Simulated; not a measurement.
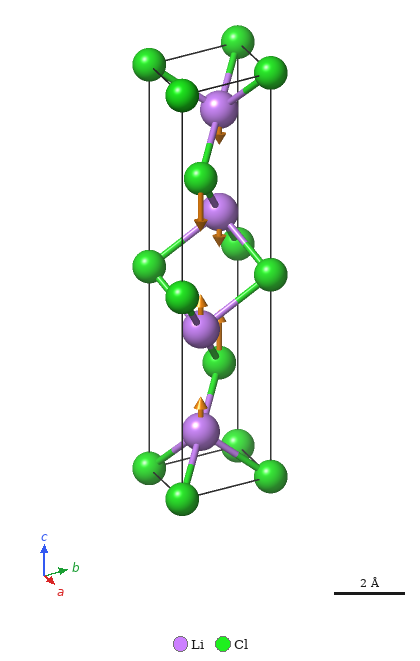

One vibrational mode of crystalline LiCl (a generated structure) at the zone centre. The orange arrows are the displacements of the atoms (eigenvector over the root of the mass), of arbitrary overall length and sign. A ball-and-stick model of the cell of the calculation, seen slightly off an axis.

Method: DFT PBE, scalar-relativistic, plane waves, PAW.

Input file:
```yaml
crystal:
  lattice:
    - [3.6212689448, 0.0, 0.0]
    - [-1.8106344724, 3.1361109001, 0.0]
    - [0.0, 0.0, 12.0206808267]
  atoms:
    - { symbol: Li, position: [0.3333333333, 0.6666666667, 0.8767234304] }
    - { symbol: Li, position: [0.6666666667, 0.3333333333, 0.1232765696] }
    - { symbol: Li, position: [0.6666666667, 0.3333333333, 0.3767234304] }
    - { symbol: Li, position: [0.3333333333, 0.6666666667, 0.6232765696] }
    - { symbol: Cl, position: [0.6666666667, 0.3333333333, 0.75] }
    - { symbol: Cl, position: [0.0, 0.0, 0.0] }
    - { symbol: Cl, position: [0.3333333333, 0.6666666667, 0.25] }
    - { symbol: Cl, position: [0.0, 0.0, 0.5] }
basis:
  ecutwfc: 420
kpoints:
  mp_grid: { grid: [6, 6, 2] }
hamiltonian:
  xc: pbe
scf:
  occupations: { method: fixed }
output:
  eigenvalues: true
phonons:
  method: dfpt
  dielectric: true
  rigid_motions: translations
  eigenvectors: true
  qmesh: [2, 2, 1]
  temperatures: { t_max: 1000, t_step: 100 }
  qpath:
    path:
      - [[0.0, 0.0, 0.0], [0.5, 0.0, 0.0], [0.33333333, 0.33333333, 0.0], [0.0, 0.0, 0.0], [0.0, 0.0, 0.5], [0.5, 0.0, 0.5], [0.33333333, 0.33333333, 0.5], [0.0, 0.0, 0.5]]
      - [[0.5, 0.0, 0.5], [0.5, 0.0, 0.0]]
      - [[0.33333333, 0.33333333, 0.5], [0.33333333, 0.33333333, 0.0]]
    npoints: 8
```

Run as
```bash
dft run input.yaml --threads 1 --pin off --max-ram 2048MiB --backend cpu --events-out ev --progress --plain --runs-dir out
```

Frequencies are those without the non-analytic (LO–TO) term.

> Give the symmetry, activity and frequency of this mode.

This is the B₁g mode at 141 cm⁻¹, optical level 4 of 14, counted from below, silent by symmetry (neither infrared- nor Raman-active). The Cl (2a) atoms stay at rest; all motion is along c; atoms of one kind move against one another, with no net shift of any sublattice; the kinetic energy is shared as Cl 91 %, Li 9 %.

Time and hardware: the PBE phonon run behind this took 3.5 min (wall time) on one thread of Intel Xeon Platinum 8259CL (Skylake/Cascade Lake), with a peak memory of 0.91 GiB. The host was shared with other jobs. The program was a development build.
